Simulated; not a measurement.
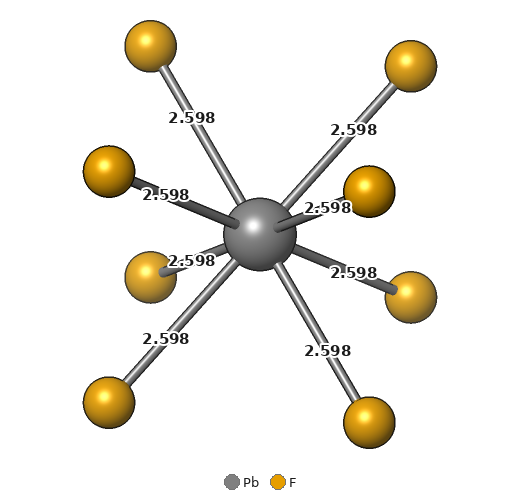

The surroundings of site Pb1 (at 0.000, 0.000, 0.000) in PbF$_{2}$ (Fm-3m, No. 225), with bond lengths in Å.

Origin of the cell: the geometry relaxed with DFT, PBE, PAW with the program's default frozen-core files, scalar-relativistic; the starting structure was generated, so it need not be a known form of this composition.

```yaml
crystal:
  lattice:
    - [6.00000, 0.00000, 0.00000]
    - [0.00000, 6.00000, 0.00000]
    - [0.00000, 0.00000, 6.00000]
  atoms:
    - { symbol: Pb, position: [0.00000, 0.00000, 0.00000] }
    - { symbol: F, position: [0.25000, 0.75000, 0.75000] }
    - { symbol: F, position: [0.25000, 0.25000, 0.75000] }
    - { symbol: Pb, position: [0.00000, 0.50000, 0.50000] }
    - { symbol: F, position: [0.25000, 0.25000, 0.25000] }
    - { symbol: F, position: [0.25000, 0.75000, 0.25000] }
    - { symbol: Pb, position: [0.50000, 0.00000, 0.50000] }
    - { symbol: F, position: [0.75000, 0.75000, 0.25000] }
    - { symbol: F, position: [0.75000, 0.25000, 0.25000] }
    - { symbol: Pb, position: [0.50000, 0.50000, 0.00000] }
    - { symbol: F, position: [0.75000, 0.25000, 0.75000] }
    - { symbol: F, position: [0.75000, 0.75000, 0.75000] }
```

Bond valence s = exp((R0 − d)/b), R0 fitted to published crystal structures with b = 0.37 Å, summed over all anions within 5 Å; R0 in Å: Pb2+–F 2.042; Pb4+–F 1.965.

**Which oxidation state of Pb do these bonds support?**

With the Pb2+ parameters the computed sum is 8 × 0.223 = 1.78. With the Pb4+ parameters the computed sum is 8 × 0.181 = 1.45. The sum matches its own assumption best for Pb2+, which also balances the formula's charge.

**And over the whole structure?**

| site | x, y, z | formal valence | bond-valence sum | difference |
| --- | --- | --- | --- | --- |
| Pb1 | 0.000, 0.000, 0.000 | +2 | 1.79 | -0.21 |
| F1 | 0.250, 0.750, 0.750 | −1 | 0.89 | -0.11 |

These sums include all anions within 5 Å. The global instability index (root mean square of the differences over all atoms) is 0.15 v.u.: moderate strain, common in real structures. Cells relaxed with PBE tend to have slightly long bonds, which would lower such sums; a cell held at other lengths needn't follow.

The run behind this (3 atoms in its input) took 28 s on one thread (processor not recorded). Command: `dft run input.yaml --threads 1 --pin off --max-ram 3072MiB --backend cpu --events-out ev --progress --plain --runs-dir out`. The program was a development build.
